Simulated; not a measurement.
```yaml
crystal:
  lattice:
    - [4.29079, 0.00000, 0.00000]
    - [0.00000, 4.29079, 0.00000]
    - [0.00000, 0.00000, 4.29079]
  atoms:
    - { symbol: Li, position: [0.00000, 0.00000, 0.00000] }
    - { symbol: Li, position: [0.50000, 0.50000, 0.00000] }
    - { symbol: Li, position: [0.50000, 0.00000, 0.50000] }
    - { symbol: Li, position: [0.00000, 0.50000, 0.50000] }
```

Space group Fm-3m; set up as Li, fcc; a generated structure, not necessarily the stable one; changed on purpose from its base cell (volume × 1.04); computed without spin polarisation.

Theory: DFT, LDA (PW92), plane waves (420 eV) with PAW, scalar-relativistic.

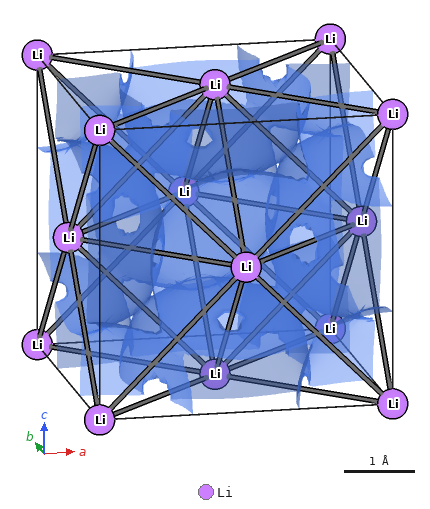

Li. Isosurface of the electron localisation function at 0.55 (blue), seen slightly off an axis. Core shells and regions of very low density are left out. Sticks mark near contacts.

Where are the electrons localised?

Answer. The ELF exceeds this value in one network that runs through the whole crystal, counted in one cell of 4 atoms. Any copies at cell faces, edges or corners count once. There are no localised bonds or lone pairs at this value. Along the contacts the grid gives the following. Li–Li (3.03 Å): the ELF reaches about 0.55 near the midpoint.

Does the calculation give a band gap?

Answer. It has no gap at the Fermi level in this calculation.

The run behind this needed 0.39 s (wall time) on 2 threads (processor not recorded). The program was a development build.
